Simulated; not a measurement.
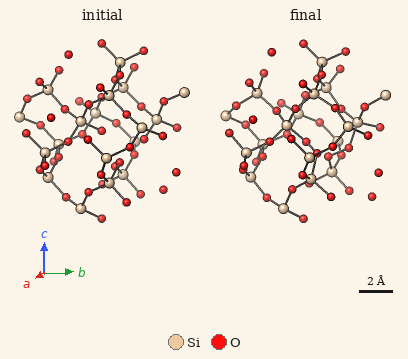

The structure of a defect cell of composition Si₂₃O₄₈ before (left) and after (right) a relaxation, at one scale.

A ball-and-stick model of the atoms within 5.8 Å of the atom that moves most (axes of the cell of the calculation (origin shifted)), seen slightly off an axis.

The calculation used DFT, PBEsol, PAW, plane waves. Settings: plane-wave cutoff 420 eV; k-point mesh 1 × 1 × 1; mesh shifted by (0.25, 0.25, 0.25); no spin polarisation; atoms relaxed in a fixed cell; force threshold 0.03 eV/Å; at most 80 steps.

**Summarise the run.**

Over 13 geometry steps the energy falls by 5.155 eV per cell of the calculation. The largest force component goes from 3.2 to 0.015 eV/Å. The largest moves, 0.84 Å, are those of O atoms. By element the largest moves are O 0.84 Å, Si 0.41 Å. The lattice vectors keep their values. Among the contacts that change: O–O 2.667 → 1.462 Å, O–Si 1.616 → 1.700 Å, O–Si 1.597 → 1.676 Å, O–Si 1.583 → 1.655 Å. New near contacts form: O–O (2.67 → 1.46 Å). Bond angles that change, for instance: Si–O–Si 143.7° → 131.6°, Si–O–Si 143.0° → 131.3°, O–Si–O 111.0° → 99.7°. The run took 4.6 min on 7 threads of Arm Neoverse-V2, peak memory 1.8 GiB.
